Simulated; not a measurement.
**Geometry relaxation, with input and output: B3N2 (part 3 of 3)**

Continued. System: B3N2 (5 atoms in the cell). Method: DFT PBE, scalar-relativistic, plane waves, PAW, no spin polarisation; cutoff 420 eV, 12×12×12 k-mesh, Gaussian smearing of 0.1 eV. The structure was made by a generator, so it may or may not be a known phase.

Geometry of the input (Å; fractional positions):
```
1.9834  1.1451  3.9188
-1.9834  1.1451  3.9188
0.0000  -2.2902  3.9188
B  -0.0000  0.2770  0.7230
B  0.7230  0.0000  0.2770
B  0.2770  0.7230  0.0000
N  0.3334  0.3334  0.3334
N  0.6666  0.6666  0.6666
```

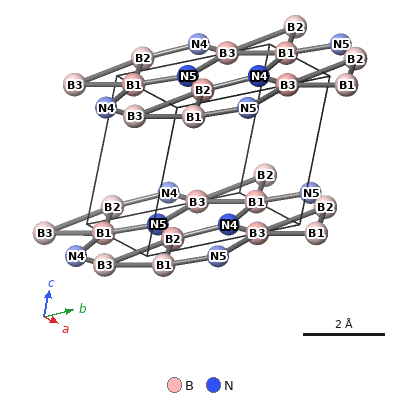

The geometry at step 7 of the log (ball-and-stick view of the reduced cell, seen slightly off an axis; neighbours outside the cell are drawn fainter; atoms are numbered from 1 in the order of the input).

## Output, continued
```
SCF iter   1: F=—  HF=-1237.153130 eV  |F-HF|=—  |Δ(HF+E_count)|=         —  Δρ=5.70e-4  dr2=3.23e-4  ethr=2.42e-6  ⟨swp⟩=2.4  Hψ=21081  notcnv=0
preconditioner: auto → LDOS  [metal: Δε(μ)=0.014 eV  Ē_g=13.482 eV  σ=0.100 eV  W_gap=0.08  n_scr=14 (ndim 8)  ℏωp=21.5 eV  f_vac=0.177  D(μ)=1.33/eV (n_scr^D=8)  β→1.0]
SCF iter   2: F=—  HF=-1237.153044 eV  |F-HF|=—  |Δ(HF+E_count)|=   8.54e-5  Δρ=2.79e-4  dr2=2.89e-5  ethr=1.70e-6  ⟨swp⟩=2.0  Hψ=4385  notcnv=0
SCF iter   3: F=—  HF=-1237.153065 eV  |F-HF|=—  |Δ(HF+E_count)|=   2.10e-5  Δρ=1.27e-4  dr2=8.61e-6  ethr=1.52e-7  ⟨swp⟩=2.0  Hψ=4447  notcnv=0
SCF iter   4: F=—  HF=-1237.153067 eV  |F-HF|=—  |Δ(HF+E_count)|=   1.45e-6  Δρ=2.04e-5  dr2=2.67e-7  ethr=4.53e-8  ⟨swp⟩=2.1  Hψ=4520  notcnv=0
SCF iter   5: F=—  HF=-1237.153067 eV  |F-HF|=—  |Δ(HF+E_count)|=   1.87e-8  Δρ=4.57e-6  dr2=1.22e-8  ethr=1.41e-9  ⟨swp⟩=2.3  Hψ=4527  notcnv=0
SCF iter   6: F=-1237.153067 eV  HF=-1237.153067 eV  |F-HF|=1.19e-10  |Δ(HF+E_count)|=   1.26e-8  Δρ=8.16e-7  dr2=2.39e-10  ethr=3.82e-11  ⟨swp⟩=8.1  Hψ=15942  notcnv=0
SCF 14 converged in 6 iterations: F = -1237.153067 eV  dr2 = 2.39e-10
relax step  14: F+E_penalty+E_count = -1237.15306673 eV  Δ(F+E_penalty+E_count) = +9.688e-4 eV  max|allowed force component| = 3.035e-4 eV/Å  Δτ_max = 0.0001 Å  P = -0.001 GPa  Ω = 56.578 Å³  energy of the carried Pulay correction = -1.032e-3 eV  (6 SCF iters, dr2 threshold 7.26e-9 eV, accepted)
iter 1 solved again at ethr=3.61e-8 eV; its pass at ethr=3.10e-3 eV (dr2=6.86e-6 eV) is discarded
SCF iter   1: F=—  HF=-1237.154105 eV  |F-HF|=—  |Δ(HF+E_count)|=         —  Δρ=3.96e-5  dr2=1.18e-7  ethr=3.61e-8  ⟨swp⟩=3.6  Hψ=26134  notcnv=0
preconditioner: auto → LDOS  [metal: Δε(μ)=0.013 eV  Ē_g=13.488 eV  σ=0.100 eV  W_gap=0.07  n_scr=14 (ndim 8)  ℏωp=21.5 eV  f_vac=0.174  D(μ)=1.33/eV (n_scr^D=8)  β→1.0]
SCF iter   2: F=—  HF=-1237.154120 eV  |F-HF|=—  |Δ(HF+E_count)|=   1.48e-5  Δρ=1.10e-5  dr2=5.01e-8  ethr=6.21e-10  ⟨swp⟩=2.1  Hψ=4645  notcnv=0
SCF iter   3: F=—  HF=-1237.154120 eV  |F-HF|=—  |Δ(HF+E_count)|=   1.33e-8  Δρ=2.50e-6  dr2=1.31e-9  ethr=2.64e-10  ⟨swp⟩=2.0  Hψ=4510  notcnv=0
SCF iter   4: F=-1237.154120 eV  HF=-1237.154120 eV  |F-HF|=4.68e-11  |Δ(HF+E_count)|=   2.03e-9  Δρ=2.97e-7  dr2=1.49e-11  ethr=1.00e-12  ⟨swp⟩=5.4  Hψ=15230  notcnv=0
SCF 15 converged in 4 iterations: F = -1237.154120 eV  dr2 = 1.49e-11
relax step  15: F+E_penalty+E_count = -1237.15412011 eV  Δ(F+E_penalty+E_count) = -1.053e-3 eV  max|allowed force component| = 3.092e-4 eV/Å  Δτ_max = 0.0000 Å  P = +0.006 GPa  Ω = 56.578 Å³  stress off target by 3.79e-2 GPa  SCF on the basis re-selected at this cell (its energy is not comparable with the rows above)  (4 SCF iters)
basis re-selected at this cell: Δ(F+E_penalty+E_count) = -1.053e-3 eV, ΔP = +0.007 GPa vs the last step (what re-selecting the basis moved, of the pressure what is left beyond the Pulay correction that the steps carried, after the strain that the cell walked since its last selection, with what the two solves' SCF thresholds leave and, on support functions, any second-order correction that the steps lacked; it is no measure of the basis error at this ecutwfc). This SCF's stress stands 3.79e-2 GPa from its target on what of the cell is left free (relax.cell.stress_tol is 5.00e-2 GPa) and its largest allowed force component is 3.09e-4 eV/Å (relax.f_tol is 1.00e-2 eV/Å): within both
SCF converged after 4 iterations
Free energy (F): -1237.154120 eV
Harris-Foulkes:  -1237.154120 eV  (|F-HF|=4.68e-11)
Internal energy: -1237.147469 eV  (E = F + TS)
E sigma→0 (E₀):  -1237.150795 eV
Entropy (-TS):   -0.006651 eV (-1.330 meV/atom)
Fermi energy:    4.779121 eV
--- Per-component energies (eV) ---
  E_band       = -78.431588
  E_kinetic    = 411.864886
  E_local      = -1039.997999  (includes V_loc(G=0)·N_el)
  E_nonlocal   = 126.704927
  E_hartree    = 367.447702
  E_xc         = -214.276171
  E_vxc        = -263.988602  (∫ρ·V_xc dr)
  E_paw        = -491.804768  (= ΣΔE_a)
  E_vpaw       = -47.910448  (= ΣTr[D̂ρ^β])
  E_aug_tail   = 0.000203  (compensation charges beyond the density's cutoff)
  E_ewald      = -397.086249
  E_smearing   = -0.006651  (= −TS)
  E_closure    = -0.000000  (closes the sum)
  Σ components = -1237.154120   (vs F -1237.154120, Δ=0.00e0)
--- Forces (eV/Å), atoms counted from 1 ---
  atom   1  B     -0.00001719     0.00002977     0.00000000
  atom   2  B     -0.00001719    -0.00002977    -0.00000000
  atom   3  B      0.00003437    -0.00000000     0.00000000
  atom   4  N     -0.00000000    -0.00000000     0.00030922
  atom   5  N     -0.00000000     0.00000000    -0.00030922
  max |Σ_I F_I| component: 9.60e-17 eV/Å
--- Stress (GPa, compression-positive) ---
       -0.009625      -0.000000      -0.000000
       -0.000000      -0.009625      -0.000000
       -0.000000      -0.000000       0.037852
  P = ⅓ Tr σ = 0.0062 GPa (0.062 kbar)
--- Band table (eV; the first three rows and the last of 189) ---
  k-point 0: bands = ["-15.1687", "-10.3808", "-5.3903", "-5.3903", "-3.1606", "-2.1917", "-2.1917", "-2.1849", "3.1443", "7.6908", "8.4030", "8.4030", "8.7820", "10.5236", "10.5236"]
  k-point 1: bands = ["-15.1211", "-10.5339", "-5.4593", "-5.2689", "-3.4914", "-2.1217", "-2.0803", "-1.7072", "3.0213", "7.5620", "7.7919", "8.4216", "9.5009", "10.2654", "10.3611"]
  k-point 2: bands = ["-14.9804", "-10.9315", "-5.6450", "-5.1184", "-3.6757", "-1.9339", "-1.7816", "-0.9418", "2.6794", "6.6218", "7.9424", "8.4336", "9.6276", "9.9652", "10.3308"]
  k-point 188: bands = ["-15.1313", "-10.3874", "-5.3993", "-5.3993", "-3.0975", "-2.8131", "-2.2083", "-2.2083", "3.2262", "8.0122", "8.6725", "8.6725", "10.4178", "10.4178", "12.9251"]
--- Relaxed structure (10 steps of the walk, 10 accepted, 5 SCFs on fresh bases) ---
  F+E_penalty+E_count = -1237.15412011 eV   max|allowed force component| = 3.092e-4 eV/Å   (the final SCF, on the basis selected at the relaxed cell)
  cell:  # Å, volume = 56.5776 Å³
    - [1.9832422179430307, 1.145025428379979, 4.152434145477943]
    - [-1.9832422179430307, 1.145025428379979, 4.152434145477943]
    - [-1.8003635855936844e-33, -2.2900508568129383, 4.152434145463334]
  atoms:
    - { symbol: B, position: [5.551115123125783e-17, 0.2770275074794715, 0.7229724925205285] }
    - { symbol: B, position: [0.7229724925205288, -5.551115123125783e-17, 0.27702750747947147] }
    - { symbol: B, position: [0.27702750747947147, 0.7229724925205288, 5.551115123125783e-17] }
    - { symbol: N, position: [0.3333924672210751, 0.3333924672210751, 0.33339246722107513] }
    - { symbol: N, position: [0.6666075327789249, 0.6666075327789249, 0.6666075327789248] }
```

## Trajectory as extended XYZ (Å, eV, eV/Å), 15 frames, from step=1 to step=15
```
5
Lattice="1.9834 1.1451 3.9188 -1.9834 1.1451 3.9188 0.0000 -2.2902 3.9188" Properties=species:S:1:pos:R:3:forces:R:3 step=1 energy=-1237.15139 pressure_GPa=0.04
B    -0.5495   -1.3385    3.9188    0.0004  -0.0008   0.0000
B     1.4339    0.1934    3.9188    0.0004   0.0008   0.0000
B    -0.8844    1.1451    3.9188   -0.0009   0.0000   0.0000
N     0.0000    0.0000    3.9202    0.0000   0.0000  -0.0029
N     0.0000    0.0000    7.8363    0.0000   0.0000   0.0029
5
Lattice="1.9833 1.1450 3.9439 -1.9833 1.1450 3.9439 0.0000 -2.2901 3.9439" Properties=species:S:1:pos:R:3:forces:R:3 step=2 energy=-1237.15082 pressure_GPa=0.03
B    -0.5494   -1.3384    3.9439    0.0006  -0.0010   0.0000
B     1.4338    0.1934    3.9439    0.0006   0.0010   0.0000
B    -0.8844    1.1450    3.9439   -0.0012   0.0000   0.0000
N     0.0000    0.0000    3.9450    0.0000   0.0000  -0.0015
N     0.0000    0.0000    7.8867    0.0000   0.0000   0.0015
5
Lattice="1.9831 1.1449 3.9899 -1.9831 1.1449 3.9899 0.0000 -2.2898 3.9899" Properties=species:S:1:pos:R:3:forces:R:3 step=3 energy=-1237.14923 pressure_GPa=-0.00
B    -0.5493   -1.3384    3.9899    0.0003  -0.0006   0.0000
B     1.4337    0.1935    3.9899    0.0003   0.0006   0.0000
B    -0.8844    1.1449    3.9899   -0.0006   0.0000   0.0000
N     0.0000    0.0000    3.9906    0.0000   0.0000   0.0006
N     0.0000    0.0000    7.9791    0.0000   0.0000  -0.0006
5
Lattice="1.9831 1.1449 3.9899 -1.9831 1.1449 3.9899 0.0000 -2.2898 3.9899" Properties=species:S:1:pos:R:3:forces:R:3 step=4 energy=-1237.15274 pressure_GPa=0.09
B    -0.5493   -1.3384    3.9899    0.0003  -0.0006   0.0000
B     1.4337    0.1935    3.9899    0.0003   0.0006   0.0000
B    -0.8844    1.1449    3.9899   -0.0007   0.0000   0.0000
N     0.0000    0.0000    3.9906    0.0000   0.0000   0.0006
N     0.0000    0.0000    7.9791    0.0000   0.0000  -0.0006
5
Lattice="1.9830 1.1449 4.0343 -1.9830 1.1449 4.0343 0.0000 -2.2898 4.0343" Properties=species:S:1:pos:R:3:forces:R:3 step=5 energy=-1237.15127 pressure_GPa=0.03
B    -0.5493   -1.3384    4.0343   -0.0004   0.0006   0.0000
B     1.4337    0.1935    4.0343   -0.0004  -0.0006   0.0000
B    -0.8845    1.1449    4.0343    0.0007   0.0000   0.0000
N     0.0000    0.0000    4.0348    0.0000   0.0000   0.0014
N     0.0000    0.0000    8.0680    0.0000   0.0000  -0.0014
5
Lattice="1.9831 1.1449 4.0411 -1.9831 1.1449 4.0411 0.0000 -2.2898 4.0411" Properties=species:S:1:pos:R:3:forces:R:3 step=6 energy=-1237.15098 pressure_GPa=0.01
B    -0.5493   -1.3384    4.0411   -0.0004   0.0007   0.0000
B     1.4338    0.1935    4.0411   -0.0004  -0.0007   0.0000
B    -0.8845    1.1449    4.0411    0.0008   0.0000   0.0000
N     0.0000    0.0000    4.0417    0.0000   0.0000   0.0008
N     0.0000    0.0000    8.0814    0.0000   0.0000  -0.0008
5
Lattice="1.9831 1.1449 4.0411 -1.9831 1.1449 4.0411 0.0000 -2.2898 4.0411" Properties=species:S:1:pos:R:3:forces:R:3 step=7 energy=-1237.15339 pressure_GPa=0.07
B    -0.5493   -1.3384    4.0411   -0.0004   0.0007   0.0000
B     1.4338    0.1935    4.0411   -0.0004  -0.0007   0.0000
B    -0.8845    1.1449    4.0411    0.0008   0.0000   0.0000
N     0.0000    0.0000    4.0417    0.0000   0.0000   0.0008
N     0.0000    0.0000    8.0814    0.0000   0.0000  -0.0008
5
Lattice="1.9832 1.1450 4.0750 -1.9832 1.1450 4.0750 0.0000 -2.2900 4.0750" Properties=species:S:1:pos:R:3:forces:R:3 step=8 energy=-1237.15217 pressure_GPa=0.02
B    -0.5494   -1.3384    4.0750   -0.0002   0.0003   0.0000
B     1.4338    0.1934    4.0750   -0.0002  -0.0003   0.0000
B    -0.8844    1.1450    4.0750    0.0004   0.0000   0.0000
N     0.0000    0.0000    4.0761    0.0000   0.0000  -0.0012
N     0.0000    0.0000    8.1490    0.0000   0.0000   0.0012
5
Lattice="1.9832 1.1450 4.0890 -1.9832 1.1450 4.0890 0.0000 -2.2900 4.0890" Properties=species:S:1:pos:R:3:forces:R:3 step=9 energy=-1237.15158 pressure_GPa=-0.00
B    -0.5494   -1.3384    4.0890    0.0001  -0.0002   0.0000
B     1.4338    0.1934    4.0890    0.0001   0.0002   0.0000
B    -0.8844    1.1450    4.0890   -0.0002   0.0000   0.0000
N     0.0000    0.0000    4.0900    0.0000   0.0000  -0.0010
N     0.0000    0.0000    8.1770    0.0000   0.0000   0.0010
5
Lattice="1.9832 1.1450 4.0890 -1.9832 1.1450 4.0890 0.0000 -2.2900 4.0890" Properties=species:S:1:pos:R:3:forces:R:3 step=10 energy=-1237.15378 pressure_GPa=0.03
B    -0.5494   -1.3384    4.0890    0.0001  -0.0002   0.0000
B     1.4338    0.1934    4.0890    0.0001   0.0002   0.0000
B    -0.8844    1.1450    4.0890   -0.0003   0.0000   0.0000
N     0.0000    0.0000    4.0900    0.0000   0.0000  -0.0009
N     0.0000    0.0000    8.1770    0.0000   0.0000   0.0009
5
Lattice="1.9832 1.1450 4.1195 -1.9832 1.1450 4.1195 0.0000 -2.2900 4.1195" Properties=species:S:1:pos:R:3:forces:R:3 step=11 energy=-1237.15262 pressure_GPa=0.01
B    -0.5494   -1.3384    4.1195    0.0004  -0.0007   0.0000
B     1.4338    0.1934    4.1195    0.0004   0.0007   0.0000
B    -0.8844    1.1450    4.1195   -0.0008   0.0000   0.0000
N     0.0000    0.0000    4.1203    0.0000   0.0000  -0.0003
N     0.0000    0.0000    8.2381    0.0000   0.0000   0.0003
5
Lattice="1.9832 1.1450 4.1275 -1.9832 1.1450 4.1275 0.0000 -2.2901 4.1275" Properties=species:S:1:pos:R:3:forces:R:3 step=12 energy=-1237.15228 pressure_GPa=0.00
B    -0.5494   -1.3384    4.1275    0.0003  -0.0005   0.0000
B     1.4338    0.1934    4.1275    0.0003   0.0005   0.0000
B    -0.8844    1.1450    4.1275   -0.0006   0.0000   0.0000
N     0.0000    0.0000    4.1283    0.0000   0.0000  -0.0001
N     0.0000    0.0000    8.2542    0.0000   0.0000   0.0001
5
Lattice="1.9832 1.1450 4.1275 -1.9832 1.1450 4.1275 0.0000 -2.2901 4.1275" Properties=species:S:1:pos:R:3:forces:R:3 step=13 energy=-1237.15404 pressure_GPa=0.01
B    -0.5494   -1.3384    4.1275    0.0003  -0.0005   0.0000
B     1.4338    0.1934    4.1275    0.0003   0.0005   0.0000
B    -0.8844    1.1450    4.1275   -0.0006   0.0000   0.0000
N     0.0000    0.0000    4.1283    0.0000   0.0000  -0.0001
N     0.0000    0.0000    8.2542    0.0000   0.0000   0.0001
5
Lattice="1.9832 1.1450 4.1524 -1.9832 1.1450 4.1524 0.0000 -2.2901 4.1524" Properties=species:S:1:pos:R:3:forces:R:3 step=14 energy=-1237.15307 pressure_GPa=-0.00
B    -0.5494   -1.3384    4.1524    0.0000   0.0001   0.0000
B     1.4338    0.1934    4.1524    0.0000  -0.0001   0.0000
B    -0.8844    1.1450    4.1524    0.0001   0.0000   0.0000
N     0.0000    0.0000    4.1532    0.0000   0.0000   0.0003
N     0.0000    0.0000    8.3041    0.0000   0.0000  -0.0003
5
Lattice="1.9832 1.1450 4.1524 -1.9832 1.1450 4.1524 0.0000 -2.2901 4.1524" Properties=species:S:1:pos:R:3:forces:R:3 step=15 energy=-1237.15412 pressure_GPa=0.01
B    -0.5494   -1.3384    4.1524    0.0000   0.0000   0.0000
B     1.4338    0.1934    4.1524    0.0000   0.0000   0.0000
B    -0.8844    1.1450    4.1524    0.0000   0.0000   0.0000
N     0.0000    0.0000    4.1532    0.0000   0.0000   0.0003
N     0.0000    0.0000    8.3041    0.0000   0.0000  -0.0003
```

## Results in brief

```json
{"quantity": "outcome", "value": "converged"}
{"quantity": "space group (tolerance 0.01 Å)", "value": "R32 (155)"}
{"quantity": "electrons treated", "value": "19"}
{"quantity": "free energy", "value": "−1237.1541 eV"}
{"quantity": "Fermi energy", "value": "4.779 eV"}
{"quantity": "gap on the k-point mesh", "value": "none (metallic)"}
{"quantity": "pressure", "value": "0.01 GPa"}
{"quantity": "final volume", "value": "56.58 Å³"}
{"quantity": "largest force (length of the vector) at the end", "value": "under 0.001 eV/Å"}
{"quantity": "final cell", "value": "a = 4.742 Å, b = 4.742 Å, c = 4.742 Å, α = 49.45°, β = 49.45°, γ = 49.45°"}
{"quantity": "hardware", "value": "1 thread of Intel Xeon @ 2.50GHz (Skylake/Cascade Lake), 189 GiB of memory available, shared host"}
{"quantity": "wall time", "value": "9.3 min"}
{"quantity": "peak memory", "value": "0.56 GiB"}
```

## Notes

The cell holds an odd number of electrons but the run has no spin polarisation.
